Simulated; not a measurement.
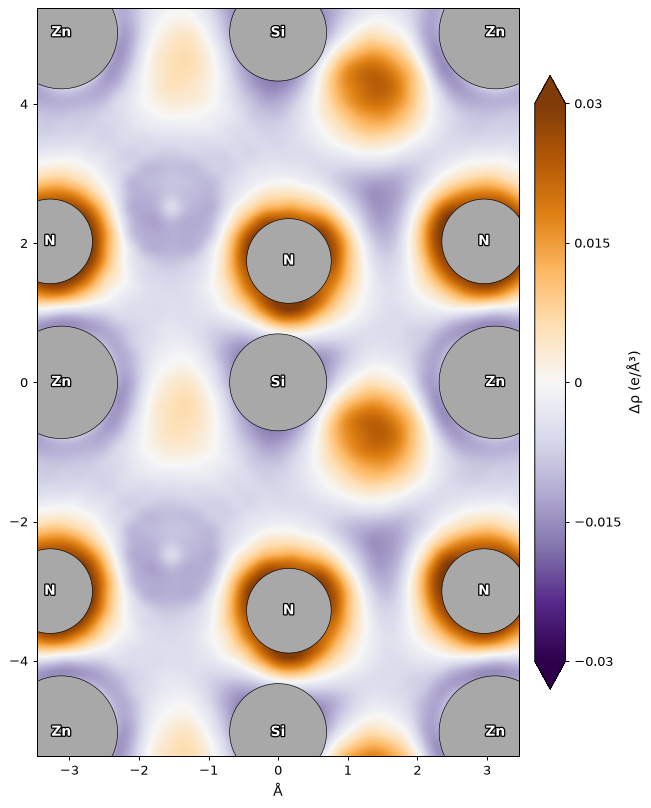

ZnSiN₂. Difference of the valence pseudo-densities of two functionals at the same geometry, on the (100) plane of the calculation cell: one of PBEsol and r2SCAN less the other.

Space group Pna2₁; a generated structure, not necessarily the stable one.

Both computed with an electronic-structure code (plane waves, PAW), on the same k-point mesh. Grey discs cover the atomic cores.

```
Zn Si N
1.0
     5.23659    0.00000    0.00000
     0.00000    6.23497    0.00000
     0.00000    0.00000    5.02452
Zn Si N
4 4 8
Direct
  0.08405 0.62456 0.99845
  0.91595 0.37544 0.49845
  0.41595 0.12456 0.49845
  0.58405 0.87544 0.99845
  0.07336 0.12513 0.99847
  0.92664 0.87487 0.49847
  0.42664 0.62513 0.49847
  0.57336 0.37487 0.99847
  0.05682 0.10029 0.34555
  0.94318 0.89971 0.84555
  0.44318 0.60029 0.84555
  0.55682 0.39971 0.34555
  0.10642 0.65042 0.40152
  0.89358 0.34958 0.90152
  0.39358 0.15042 0.90152
  0.60642 0.84958 0.40152
```

Question: Which was subtracted from which, and what does the map show?

Answer: It is r2SCAN less PBEsol. Against PBEsol, r2SCAN gives less density around Zn (−0.012 e/Å³ on average at 1.0 Å from the nucleus), more density around N (+0.019 e/Å³ on average at 0.8 Å from the nucleus), less density in the space between the atoms (−0.002 e/Å³ on average) and a change of +0.015 e/Å³ at the midpoint of Si–N and −0.006 e/Å³ at the midpoint of Zn–N.

Of two timed runs behind this (inputs of 16 atoms), the shorter took 6.7 s of wall time and the longer 12 s, on 4 threads of AMD EPYC 9R45 (Zen 5). Launch command: `dft run input.yaml --threads 4 --pin off --max-ram 10240MiB --backend cpu --events-out ev --progress --plain --runs-dir out`. The hosts were shared with other jobs. The program was a development build.
